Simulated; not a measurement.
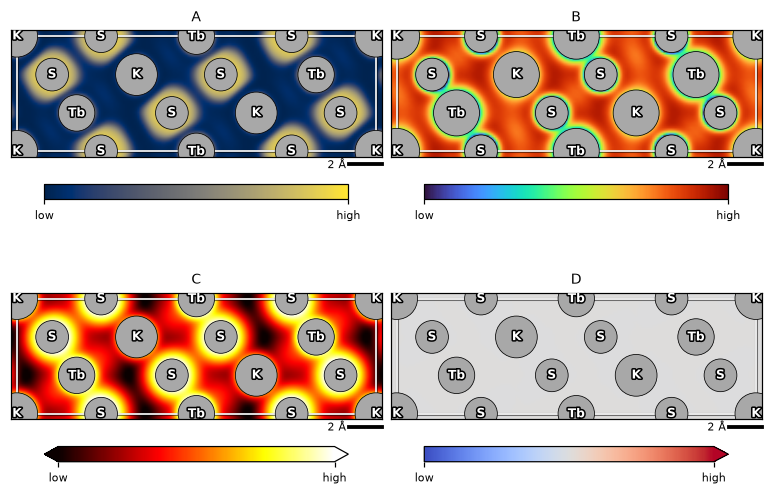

KTbS2: 4 fields on the (110) plane of the conventional cell, with unlabelled colour scales. Grey discs cover the atomic cores.

Space group R-3m; started from the NaFeO2 prototype; the SCF solution may not be the lowest one; Hubbard U of 5 eV on Tb f only; spin-polarised.

Method: DFT PBE+U, scalar-relativistic, plane waves, PAW.

The panels show electron localisation function, electrostatic potential energy of an electron, spin density and valence pseudo-density in some order. Assign them.

Answer. Panel A: electron localisation function. Panel B: electrostatic potential energy of an electron (low next to the atoms, rising into the space between them). Panel C: valence pseudo-density. Panel D: spin density (confined to the magnetic sites and close to zero elsewhere). From the grid: Tb–S (2.77 Å): the density is about 0.3 e/Å³ at the midpoint; the ELF peaks at about 0.85 in the valence shell of S, 0.8 Å from its nucleus, and is about 0.25 at the midpoint: no shared electron pair shows on this line. K–S (3.18 Å): ρ at the midpoint is about 0.1 e/Å³; the ELF peaks at about 0.85 in the valence shell of S, 0.9 Å from its nucleus, and drops to about 0.05 between the two atoms; a largely ionic contact.

The run behind this (4 atoms in its input, 3 SCF iterations) took 23 s of wall time on 4 threads of Arm Neoverse V2, with a peak memory of 1.4 GiB. Launch command: `dft run input.yaml --threads 4 --pin off --max-ram 9216MiB --backend cpu --events-out ev --progress --plain --runs-dir out`. The host was shared with other jobs. The program was a development build.
